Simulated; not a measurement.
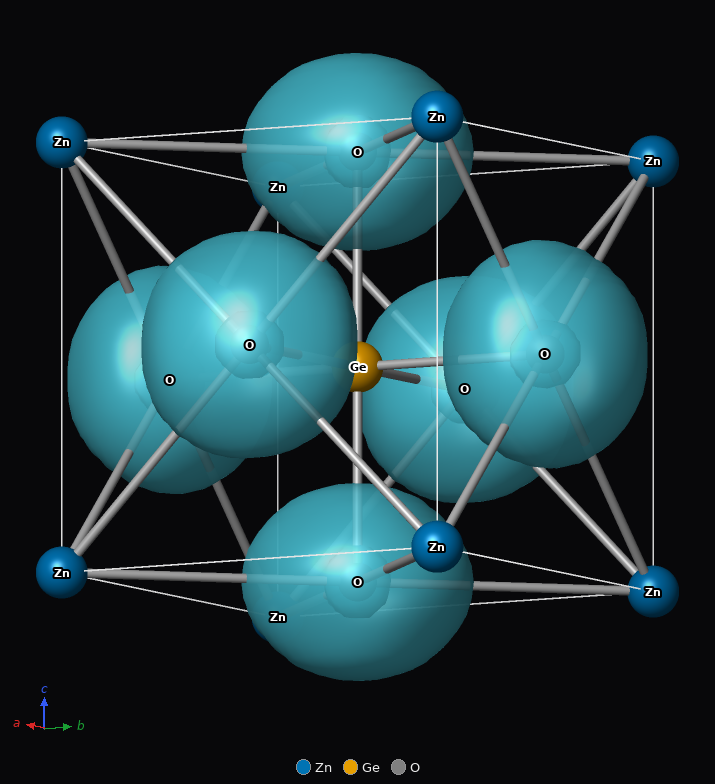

Figure 1: ZnGeO$_{3}$. Isosurface of the electron localisation function at 0.6 (cyan), seen at an oblique angle. Core shells and regions of very low density are left out. Sticks mark near contacts.

Space group Pm-3m; started from the cubic perovskite prototype, which need not be the ambient phase.

Computed with DFT, r2SCAN, plane waves, PAW.

Question: Identify the bonds, lone pairs and shells in this picture.

Answer: The ELF exceeds this value in three regions wrapped around O (the valence shell of each), counted in one cell of 5 atoms. Regions shared between cells count once. Profiles from the grid: Ge–O (1.83 Å): the ELF peaks at about 0.80 in the valence shell of O, 0.6 Å from its nucleus, and is about 0.45 at the midpoint. Zn–O (2.59 Å): the ELF is about 0.10 at the midpoint: no localised pair shows between them.

Timing: the r2SCAN single point behind this (5 atoms in its input) needed 3.2 s on 2 threads of AMD EPYC 7R13 (Zen 3), with a peak memory of 0.67 GiB. The host was shared with other jobs. The program was a development build.
